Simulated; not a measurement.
## Two runs on Ta3N4

System: Ta3N4 (7 atoms in the cell).
Method of run A: DFT PBE, scalar-relativistic, plane waves, PAW, spin-polarised.

The structure was made by a generator, so it may or may not be a known phase. Text and figures count atoms from 1; the logs count them from 0 in places.

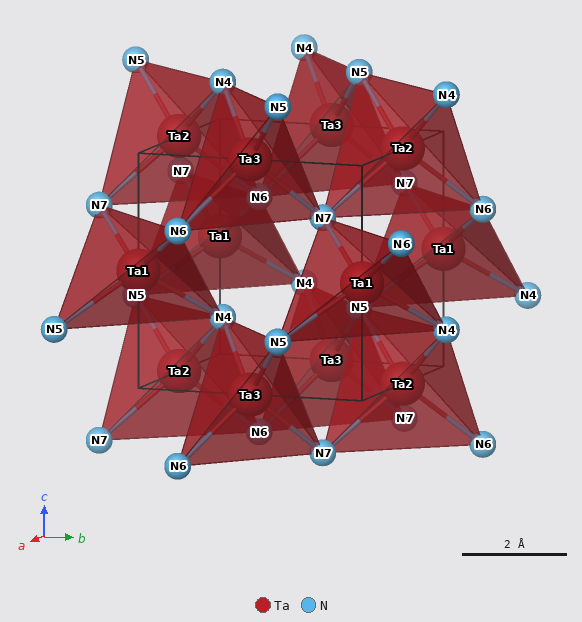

Fig. 1: The structure (polyhedral view of the cell of the calculation, seen slightly off an axis; polyhedra are completed across the faces of the cell; atoms are numbered from 1 in the order of the input).

**Input, run A**
```yaml
crystal:
  lattice:
    - [4.61143606, 0.0, 0.0]
    - [0.0, 4.61143606, 0.0]
    - [0.0, 0.0, 4.61143606]
  atoms:
    - { symbol: Ta, position: [0.0, 0.0, 0.5], spin: 1.0 }
    - { symbol: Ta, position: [0.5, 0.0, 0.0], spin: 1.0 }
    - { symbol: Ta, position: [0.0, 0.5, 0.0], spin: 1.0 }
    - { symbol: "N", position: [0.72377767, 0.27622233, 0.27622233] }
    - { symbol: "N", position: [0.27622233, 0.72377767, 0.27622233] }
    - { symbol: "N", position: [0.27622233, 0.27622233, 0.72377767] }
    - { symbol: "N", position: [0.72377767, 0.72377767, 0.72377767] }
basis:
  ecutwfc: 420
kpoints:
  mp_grid: { grid: [4, 4, 4] }
hamiltonian:
  xc: pbe
scf:
  occupations: { method: gaussian, width: 0.1 }
  lower_state_search: "off"
output:
  forces: true
  stress: true
  eigenvalues: true
  populations: true
magnetization:
  spin_polarized: true
```

Launched with:
```bash
dft run input.yaml --threads 1 --pin off --max-ram 2048MiB --backend cpu --events-out ev --progress --plain --runs-dir out
```

Hardware: 1 thread of Intel Xeon (Granite Rapids), 64 GiB of memory available, shared host.

**Output, shortened to warnings, some set-up lines, iterations and results (run A)**
```
WARN: the starting moments were not kept: the SCF closed with an absolute magnetisation of 4.7e-6 μB, where they sum to 3 μB in size (3 sites). That is at most 0.1 of that sum. Measured as dr2_m measures the in/out step, that magnetisation stands 1.0e-12 eV from none, at or under the dr2_threshold of 1.0e-7 eV: it is no larger than a step whose dr2_m would equal this threshold. The system may …
Basis set: ecut = 420 eV, 1935 PW (Γ), exchange–correlation on 64×64×64 points (8 copies of the dense FFT grid, shifted against one another)
Symmetry: 24 space group operations
k-points: 10 of 64 (time reversal used)
Initial density: superposition of atomic densities (chi_scale 0.1, normalization cell, long waves kept (reshape's long-wave potential 0.03 eV rms))
[...]
SCF iter   1: F=—  HF=-31336.533353 eV  |F-HF|=—  |Δ(HF+E_count)|=         —  Δρ=4.52e-2 (↑4.20e-2 ↓4.52e-2)  dr2=4.03e0  dr2_m=8.14e-1  M=0.672 μB ∫|m|=0.876 μB  β_m=0.30  …
SCF iter   2: F=—  HF=-31336.110528 eV  |F-HF|=—  |Δ(HF+E_count)|=   4.23e-1  Δρ=3.31e-2 (↑2.84e-2 ↓3.31e-2)  dr2=1.68e0  dr2_m=4.43e-1  M=0.486 μB ∫|m|=0.707 μB  β_m=0.30  …
SCF iter   3: F=—  HF=-31335.901040 eV  |F-HF|=—  |Δ(HF+E_count)|=   2.09e-1  Δρ=2.25e-2 (↑1.76e-2 ↓2.25e-2)  dr2=5.94e-1  dr2_m=2.43e-1  M=0.352 μB ∫|m|=0.561 μB  β_m=0.30  …
SCF iter   4: F=—  HF=-31335.824265 eV  |F-HF|=—  |Δ(HF+E_count)|=   7.68e-2  Δρ=1.30e-2 (↑1.30e-2 ↓1.30e-2)  dr2=4.37e-2  dr2_m=1.39e-1  M=0.216 μB ∫|m|=0.413 μB  β_m=0.30  …
SCF iter   5: F=—  HF=-31335.853909 eV  |F-HF|=—  |Δ(HF+E_count)|=   2.96e-2  Δρ=9.78e-3 (↑9.78e-3 ↓9.51e-3)  dr2=2.50e-2  dr2_m=7.65e-2  M=0.147 μB ∫|m|=0.322 μB  β_m=0.30  …
[... 6 lines ...]
SCF iter  12: F=—  HF=-31335.896382 eV  |F-HF|=—  |Δ(HF+E_count)|=   2.56e-5  Δρ=8.33e-5 (↑4.40e-5 ↓8.33e-5)  dr2=1.89e-5  dr2_m=3.86e-7  M=0.000 μB ∫|m|=0.002 μB  β_m=0.72  …
SCF iter  13: F=—  HF=-31335.896379 eV  |F-HF|=—  |Δ(HF+E_count)|=   3.11e-6  Δρ=6.54e-6 (↑6.17e-6 ↓6.54e-6)  dr2=2.53e-8  dr2_m=3.35e-8  M=-0.000 μB ∫|m|=0.000 μB  β_m=0.86  …
SCF iter  14: F=-31335.896379 eV  HF=-31335.896379 eV  |F-HF|=3.97e-10  |Δ(HF+E_count)|=   6.87e-8  Δρ=8.71e-7 (↑8.71e-7 ↓8.40e-7)  dr2=3.66e-9  dr2_m=2.30e-10  M=-0.000 μB …
SCF iter  15: F=-31335.896379 eV  HF=-31335.896379 eV  |F-HF|=2.26e-10  |Δ(HF+E_count)|=   1.22e-9  Δρ=3.54e-7 (↑3.54e-7 ↓3.28e-7)  dr2=1.07e-9  dr2_m=1.43e-11  M=0.000 μB …
SCF 1 converged in 15 iterations: F = -31335.896379 eV  dr2 = 1.07e-9
SCF converged after 15 iterations
Magnetization: 0.0000 μB (29.5000 up, 29.5000 down)
Absolute magnetization: 0.0000 μB (∫|ρ↑−ρ↓|, with the PAW one-centre terms)
Spin contamination: 0.0000 ħ² per cell (⟨S²⟩ above its minimum at these occupations)
Per-site moments (μB) at R_I (Å): [(2.0903395353810566e-7, 0.8563654948765467), (2.090339534947341e-7, 0.8563654948765465), (2.0903395351545275e-7, 0.8563654948765465), (1.348831403649804e-7, 0.8563654948765467), (1.348831403731646e-7, 0.8563654948765467), (1.348831403182664e-7, …
Free energy (F): -31335.896379 eV
Harris-Foulkes:  -31335.896379 eV  (|F-HF|=2.26e-10)
Internal energy: -31335.889008 eV  (E = F + TS)
E sigma→0 (E₀):  -31335.892694 eV
Entropy (-TS):   -0.007371 eV (-1.053 meV/atom)
Fermi energy:    12.985243 eV
--- Per-component energies (eV) ---
  E_band       = -510.374875
  E_kinetic    = 1597.802237
  E_local      = -3101.558302  (includes V_loc(G=0)·N_el)
  E_nonlocal   = 225.478714
  E_hartree    = 1044.256316
  E_xc         = -888.736147
  E_vxc        = -908.099538  (∫ρ·V_xc dr)
  E_paw        = -25696.315479  (= ΣΔE_a)
  E_vpaw       = -412.510791  (= ΣTr[D̂ρ^β])
  E_aug_tail   = 0.000809  (compensation charges beyond the density's cutoff)
  E_ewald      = -4516.817157
  E_smearing   = -0.007371  (= −TS)
  E_closure    = 0.000000  (closes the sum)
  Σ components = -31335.896379   (vs F -31335.896379, Δ=0.00e0)
--- Forces (eV/Å), atoms counted from 1 ---
  atom   1  Ta    -0.00000000     0.00000000    -0.00000000
  atom   2  Ta     0.00000000     0.00000000    -0.00000000
  atom   3  Ta    -0.00000000     0.00000000     0.00000000
  atom   4  N      1.43893249    -1.43893249    -1.43893249
  atom   5  N     -1.43893249     1.43893249    -1.43893249
  atom   6  N     -1.43893249    -1.43893249     1.43893249
  atom   7  N      1.43893249     1.43893249     1.43893249
  max |Σ_I F_I| component: 2.22e-16 eV/Å
--- Stress (GPa, compression-positive) ---
      -10.969403       0.000000      -0.000000
        0.000000     -10.969403       0.000000
       -0.000000       0.000000     -10.969403
  P = ⅓ Tr σ = -10.9694 GPa (-109.694 kbar)
--- Löwdin populations: 7 sites ---
  site symbol       q [e]    m [muB]
     0     Ta     11.9914     0.0000
     1     Ta     11.9914     0.0000
     2     Ta     11.9914     0.0000
     3      N      5.6640    -0.0000
     4      N      5.6640    -0.0000
     5      N      5.6640    -0.0000
     6      N      5.6640    -0.0000
  spilling = 0.006268 (of n_electrons = 59.000000)
```

The input of run B differs as follows (lines with − go, lines with + come):
```diff
-    - [4.61143606, 0.0, 0.0]
-    - [0.0, 4.61143606, 0.0]
-    - [0.0, 0.0, 4.61143606]
+    - [4.6853853205, 0.0, 0.0]
+    - [0.0, 4.6853853205, 0.0]
+    - [0.0, 0.0, 4.6853853205]
-    - { symbol: "N", position: [0.72377767, 0.27622233, 0.27622233] }
-    - { symbol: "N", position: [0.27622233, 0.72377767, 0.27622233] }
-    - { symbol: "N", position: [0.27622233, 0.27622233, 0.72377767] }
-    - { symbol: "N", position: [0.72377767, 0.72377767, 0.72377767] }
+    - { symbol: "N", position: [0.757139405, 0.242860595, 0.242860595] }
+    - { symbol: "N", position: [0.242860595, 0.757139405, 0.242860595] }
+    - { symbol: "N", position: [0.242860595, 0.242860595, 0.757139405] }
+    - { symbol: "N", position: [0.757139405, 0.757139405, 0.757139405] }
```

Predict how the results change.

With the same functional and potentials, run B lies 165.8 meV per atom lower. The net moment of the cell goes from 0.00 to 0.49 μB. The pressure goes from −10.97 to 0.22 GPa. The largest force goes from 2.492 to 0.004 eV/Å. The volume per atom goes from 14.01 to 14.69 Å³. The SCF takes 19 iterations against 15. The plane waves at Γ go from 1935 to 2007. On the same kind of shared host run B took about 1.5 times as long.

**Output, shortened to warnings, some set-up lines, iterations and results (run B)**
```
Basis set: ecut = 420 eV, 2007 PW (Γ), exchange–correlation on 64×64×64 points (8 copies of the dense FFT grid, shifted against one another)
Symmetry: 24 space group operations
k-points: 10 of 64 (time reversal used)
Initial density: superposition of atomic densities (chi_scale 0.1, normalization cell, long waves kept (reshape's long-wave potential 0.01 eV rms))
[...]
SCF iter   1: F=—  HF=-31338.770083 eV  |F-HF|=—  |Δ(HF+E_count)|=         —  Δρ=4.99e-2 (↑4.74e-2 ↓4.99e-2)  dr2=8.20e0  dr2_m=6.56e-1  M=1.344 μB ∫|m|=1.407 μB  β_m=0.30  …
SCF iter   2: F=—  HF=-31337.496675 eV  |F-HF|=—  |Δ(HF+E_count)|=    1.27e0  Δρ=3.26e-2 (↑2.71e-2 ↓3.26e-2)  dr2=2.45e0  dr2_m=3.38e-1  M=1.282 μB ∫|m|=1.337 μB  β_m=0.30  …
SCF iter   3: F=—  HF=-31337.117322 eV  |F-HF|=—  |Δ(HF+E_count)|=   3.79e-1  Δρ=2.23e-2 (↑1.55e-2 ↓2.23e-2)  dr2=6.67e-1  dr2_m=1.79e-1  M=1.209 μB ∫|m|=1.259 μB  β_m=0.30  …
SCF iter   4: F=—  HF=-31337.005965 eV  |F-HF|=—  |Δ(HF+E_count)|=   1.11e-1  Δρ=1.14e-2 (↑1.14e-2 ↓1.04e-2)  dr2=4.83e-2  dr2_m=1.02e-1  M=1.112 μB ∫|m|=1.158 μB  β_m=0.30  …
SCF iter   5: F=—  HF=-31337.024852 eV  |F-HF|=—  |Δ(HF+E_count)|=   1.89e-2  Δρ=8.45e-3 (↑8.45e-3 ↓7.70e-3)  dr2=2.88e-2  dr2_m=5.49e-2  M=1.072 μB ∫|m|=1.111 μB  β_m=0.30  …
[... 10 lines ...]
SCF iter  16: F=-31337.056931 eV  HF=-31337.056931 eV  |F-HF|=9.78e-9  |Δ(HF+E_count)|=   1.76e-6  Δρ=2.94e-6 (↑2.94e-6 ↓2.71e-6)  dr2=6.97e-9  dr2_m=6.73e-9  M=0.499 μB …
SCF iter  17: F=-31337.056931 eV  HF=-31337.056931 eV  |F-HF|=1.02e-10  |Δ(HF+E_count)|=   1.24e-7  Δρ=5.61e-7 (↑5.61e-7 ↓4.80e-7)  dr2=1.19e-9  dr2_m=1.38e-10  M=0.494 μB …
SCF iter  18: F=-31337.056931 eV  HF=-31337.056931 eV  |F-HF|=3.89e-10  |Δ(HF+E_count)|=   3.20e-9  Δρ=5.24e-7 (↑5.24e-7 ↓5.10e-7)  dr2=2.69e-11  dr2_m=2.44e-10  M=0.494 μB …
SCF iter  19: F=-31337.056931 eV  HF=-31337.056931 eV  |F-HF|=7.28e-12  |Δ(HF+E_count)|=   4.67e-9  Δρ=8.40e-8 (↑8.40e-8 ↓7.98e-8)  dr2=6.60e-12  dr2_m=4.90e-12  M=0.495 μB …
SCF 1 converged in 19 iterations: F = -31337.056931 eV  dr2 = 6.60e-12
SCF converged after 19 iterations
Magnetization: 0.4946 μB (29.7473 up, 29.2527 down)
Absolute magnetization: 0.4994 μB (∫|ρ↑−ρ↓|, with the PAW one-centre terms)
Spin contamination: 0.0006 ħ² per cell (⟨S²⟩ above its minimum at these occupations)
Per-site moments (μB) at R_I (Å): [(0.04692159955904837, 0.8292325779408185), (0.04692159955904829, 0.8292325779408183), (0.046921599559048316, 0.8292325779408183), (0.007181656261206383, 0.8292325779408185), (0.007181656261206382, 0.8292325779408185), (0.007181656261206318, 0.8292325779408183), …
Free energy (F): -31337.056931 eV
Harris-Foulkes:  -31337.056931 eV  (|F-HF|=7.28e-12)
Internal energy: -31337.019125 eV  (E = F + TS)
E sigma→0 (E₀):  -31337.038028 eV
Entropy (-TS):   -0.037805 eV (-5.401 meV/atom)
Fermi energy:    12.450432 eV
--- Per-component energies (eV) ---
  E_band       = -562.793470
  E_kinetic    = 1611.710872
  E_local      = -3571.603841  (includes V_loc(G=0)·N_el)
  E_nonlocal   = 227.911062
  E_hartree    = 1248.386120
  E_xc         = -891.426899
  E_vxc        = -911.587504  (∫ρ·V_xc dr)
  E_paw        = -25699.299881  (= ΣΔE_a)
  E_vpaw       = -415.997118  (= ΣTr[D̂ρ^β])
  E_aug_tail   = 0.000858  (compensation charges beyond the density's cutoff)
  E_ewald      = -4262.697416
  E_smearing   = -0.037805  (= −TS)
  E_closure    = 0.000000  (closes the sum)
  Σ components = -31337.056931   (vs F -31337.056931, Δ=0.00e0)
--- Forces (eV/Å), atoms counted from 1 ---
  atom   1  Ta    -0.00000000     0.00000000     0.00000000
  atom   2  Ta     0.00000000     0.00000000    -0.00000000
  atom   3  Ta    -0.00000000    -0.00000000     0.00000000
  atom   4  N      0.00245359    -0.00245359    -0.00245359
  atom   5  N     -0.00245359     0.00245359    -0.00245359
  atom   6  N     -0.00245359    -0.00245359     0.00245359
  atom   7  N      0.00245359     0.00245359     0.00245359
  max |Σ_I F_I| component: 6.51e-17 eV/Å
--- Stress (GPa, compression-positive) ---
        0.216485      -0.000000      -0.000000
       -0.000000       0.216485       0.000000
       -0.000000       0.000000       0.216485
  P = ⅓ Tr σ = 0.2165 GPa (2.165 kbar)
--- Löwdin populations: 7 sites ---
  site symbol       q [e]    m [muB]
     0     Ta     11.9316     0.1416
     1     Ta     11.9316     0.1416
     2     Ta     11.9316     0.1416
     3      N      5.7092     0.0106
     4      N      5.7092     0.0106
     5      N      5.7092     0.0106
     6      N      5.7092     0.0106
  spilling = 0.006244 (of n_electrons = 59.000000)
```

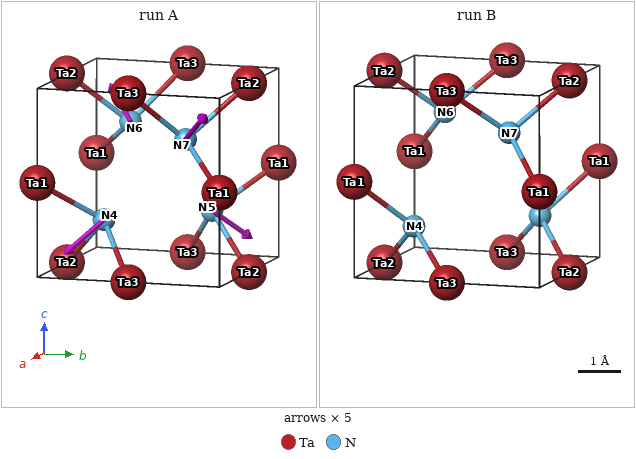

Fig. 2: The two input geometries at one scale (ball-and-stick view of the cell of the calculation, seen slightly off an axis). The pink arrows on the first give the shifts of the atoms relative to the cell, with their mean removed, magnified 5 times. The largest moves relative to the cell, 0.27 Å, are those of N4, N5, N6 and N7. Ta stays in place. (The mean shift of all atoms is removed.) The volume changes by +4.9 %, with a = b = c 4.611 → 4.685 Å (+1.6 %). Among the contacts that change: Ta1–N4 2.076 → 2.010 Å.

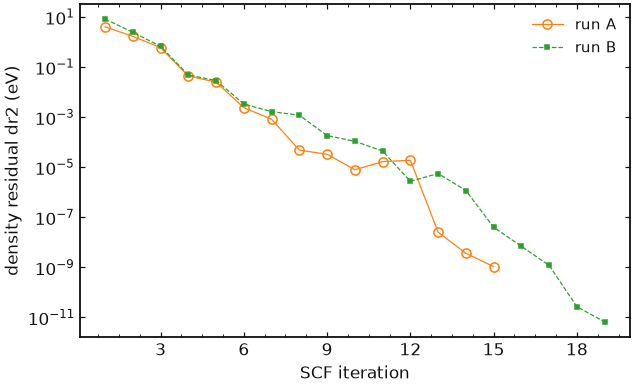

Fig. 3: Convergence of the two runs: density residual dr2 against the SCF iteration. Run A takes 15 iterations in all, and run B takes 19.

**The two runs side by side**

| quantity | run A | run B |
| --- | --- | --- |
| outcome | converged | converged |
| free energy per atom (eV) | −4476.5566 | −4476.7224 |
| energy per atom, smearing taken to zero (eV) | −4476.5561 | −4476.7197 |
| gap on the mesh (eV) | 0.00 | 0.00 |
| net moment of the cell (μB) | 0.00 | 0.49 |
| absolute moment of the cell (μB) | 0.00 | 0.50 |
| pressure (GPa) | −10.97 | 0.22 |
| volume per atom (Å³) | 14.01 | 14.69 |
| largest force (eV/Å) | 2.492 | 0.004 |
| SCF iterations | 15 | 19 |
| irreducible k-points | 10 | 10 |
| plane waves at Γ | 1935 | 2007 |
| wall time (shared host) | 5.1 s | 7.7 s |

For both runs: Spin–orbit coupling is left out, which matters for Ta. For run A: Warnings: starting moments were lost or changed. The cell is under a tension of 11.0 GPa at this level, so it is not at its volume of zero pressure.
